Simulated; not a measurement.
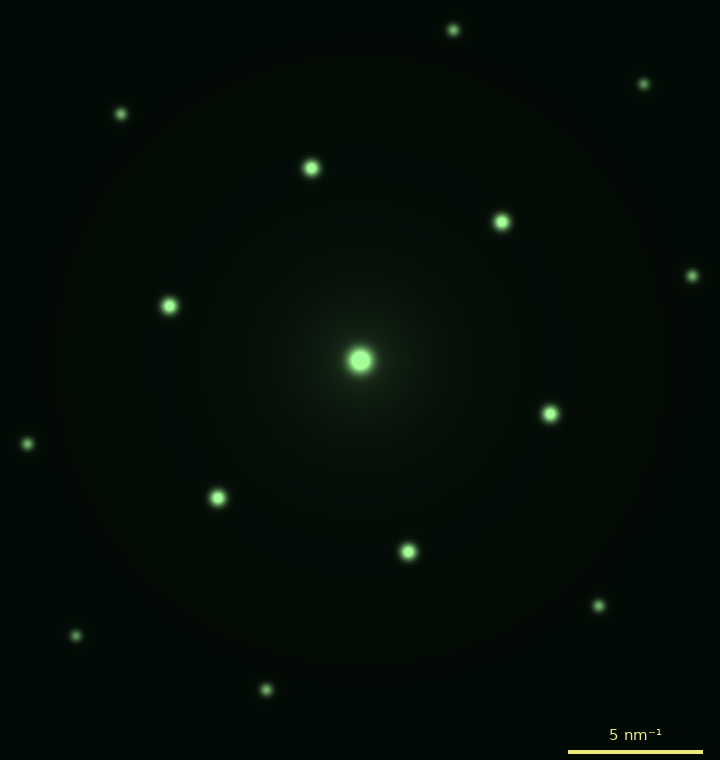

The pattern is a kinematic simulation for 200 kV electrons (no multiple scattering; isotropic B = 0.8 Å²).

It belongs to Ru, space group Fm-3m (No. 225), a = 3.81 Å. Structure: the input geometry of an electronic-structure calculation (not necessarily at equilibrium); the starting structure was generated, so it need not be a known form of this composition.

### Measure the pattern against the scale bar and name the zone.

The spots form a hexagonal net with both shortest vectors at d = 1.35 Å, 60.0° apart. They index as -2 2 0 and -2 0 2, so the zone axis is [111] (or an equivalent direction of <111>).

### Which reflections of this zone are missing, and why?

The lattice centring (F) removes all reflections that break h + k = 2n, h + l = 2n.

### List the strongest reflections.

Strongest reflections with d > 0.80 Å, one of each family (|F|² from tabulated Gaussian fits of the electron scattering factors, times a small damping for the curvature of the Ewald sphere):

| hkl | d (Å) | I (strongest = 100) |
| --- | --- | --- |
| 2 0 -2 | 1.347 | 100 |

The PBE single point with spin-orbit coupling behind this took 29 s on 4 threads (processor not recorded). The program was a development build.
